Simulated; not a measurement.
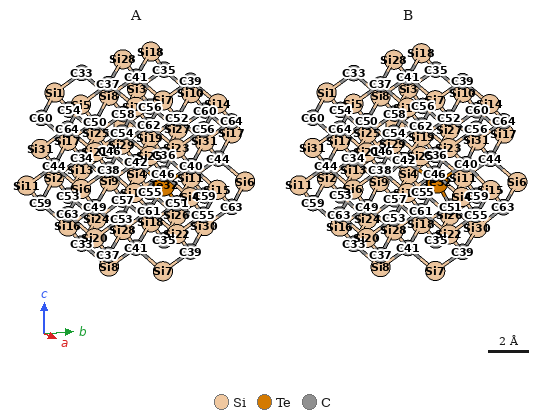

Two geometries of a defect cell of composition Si₃₁TeC₃₂, drawn at one scale. One is the start of a relaxation, the other its converged end. Style: ball-and-stick. Shown: the atoms within 5.8 Å of the atom that moves most (axes of the cell of the calculation (origin shifted)), slightly off an axis.

Computed with an electronic-structure code, DFT, PBEsol, PAW, plane waves. (plane-wave cutoff 420 eV; k-point mesh 1 × 1 × 1; mesh shifted by (0.25, 0.25, 0.25); no spin polarisation; atoms relaxed in a fixed cell; force threshold 0.03 eV/Å; at most 80 steps)

**Which one is relaxed?**

Structure B is the relaxed one. The energy falls by 2.726 eV per cell of the calculation in 9 geometry steps. The largest force component goes from 3.3 to 0.012 eV/Å. The atom that moves furthest is C42 (0.25 Å along [−1 −2 1]). By element the largest moves are C 0.25 Å, Te 0.22 Å, Si 0.13 Å. The lattice vectors keep their values. Some distances before and after: Te32–C61 1.899 → 2.185 Å, Te32–C42 1.877 → 2.063 Å, Te32–C40 1.900 → 2.068 Å, Te32–C51 1.899 → 2.063 Å. Bond angles that change, for instance: Si19–C42–Te32 108.3° → 93.5°, Si11–C51–Te32 107.5° → 93.5°, Si31–C40–Te32 106.3° → 93.9°.

Run time: the PBEsol relaxation behind this (64 atoms in its input) needed 41 s on 7 threads of Arm Neoverse V2. Command: `dft run in.yaml --threads 7 --pin off --max-ram 26600MiB --runs-dir r --events-out ev --progress --plain`. The host was shared, and the program was a development build.
